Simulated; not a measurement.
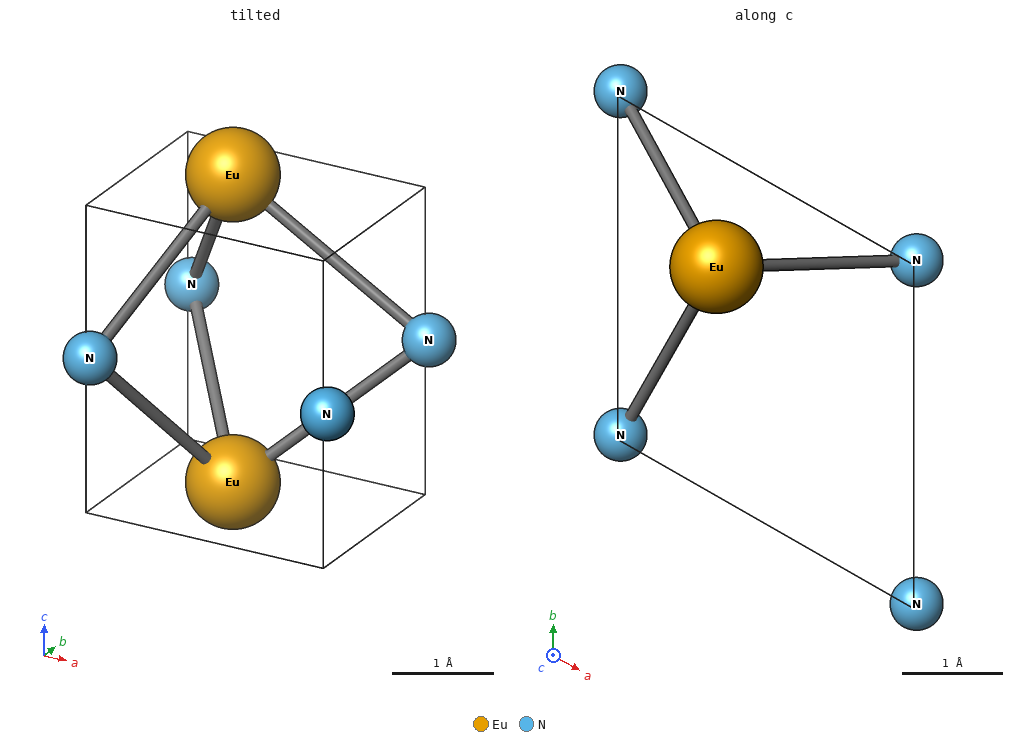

Shown here is a ball-and-stick view of the crystal, taken slightly off an axis and along the c axis. The unit cell is outlined; an atom on or near a face, edge or corner is repeated at each equivalent position.

EuN, a = 3.436 Å, b = 3.462 Å, c = 3.129 Å, α = 90.00°, β = 90.00°, γ = 119.74°. Strictly the space group is Amm2 (No. 38, within 0.01 Å). It is a distorted form of a primitive hexagonal structure, space group P-6m2 (No. 187) within 0.25 Å: tungsten carbide (WC) type. It derives from a structure type filled with these elements by a generator (whether the compound takes this form wasn't checked). Earlier steps of the study, as a rule a relaxation of our own, may have changed the cell and positions, so they can lie some per cent off the listed ones. A calculation with the program used it as input.

This one geometry was computed with an electronic-structure code (DFT, plane waves, PAW) at four levels of theory: PBE+U (U_eff = 5.00 eV on Eu f), PBE+U (U_eff = 2.00 eV on Eu f), PBE+U with spin-orbit coupling (U_eff = 6.00 eV on Eu f) and PBE+U (U_eff = 7.00 eV on Eu f).

Q: Which level gives the highest pressure at this volume, and what does that say about its equilibrium volume?

A: Highest: PBE+U (U_eff = 5.00 eV on Eu f) (1.7 GPa) and PBE+U (U_eff = 2.00 eV on Eu f) (1.7 GPa), which points to the largest equilibrium volume. Lowest, with the smallest volume: PBE+U (U_eff = 7.00 eV on Eu f) (-1.7 GPa). Levels within 0.5 GPa of each other can't be told apart.

Q: How does the band gap change with the level of theory?

A: All levels give a metal.

Q: Collect the results in a table.

A:
| level | cutoff (eV) | k-mesh of the run's cell | gap (eV) | pressure (GPa) | absolute moment (μB/atom) |
| --- | --- | --- | --- | --- | --- |
| PBE+U (U_eff = 5.00 eV on Eu f) | 420 | 10×10×10 | metal | 1.7 | 3.41 |
| PBE+U (U_eff = 2.00 eV on Eu f) | 420 | 10×10×10 | metal | 1.7 | 3.52 |
| PBE+U with spin-orbit coupling (U_eff = 6.00 eV on Eu f) | 420 | 10×10×10 | metal | -0.9 | 3.21 |
| PBE+U (U_eff = 7.00 eV on Eu f) | 420 | 10×10×10 | metal | -1.7 | 3.19 |

Gaps are taken on the k-mesh or band path of each run.

Wall time of the runs with 2 atoms in the input: PBE+U single point (3 runs), 8.7 to 9.5 s each; PBE+U single point with spin-orbit coupling, 68 s. They ran on 2 threads of AMD EPYC 9R45 (Zen 5). Launch command: `dft run input.yaml --threads 2 --pin off --max-ram 2662MiB --backend cpu --events-out ev --progress --plain --runs-dir out`. Each time covers all that its run computed. The hosts were shared with other jobs. The program was a development build.
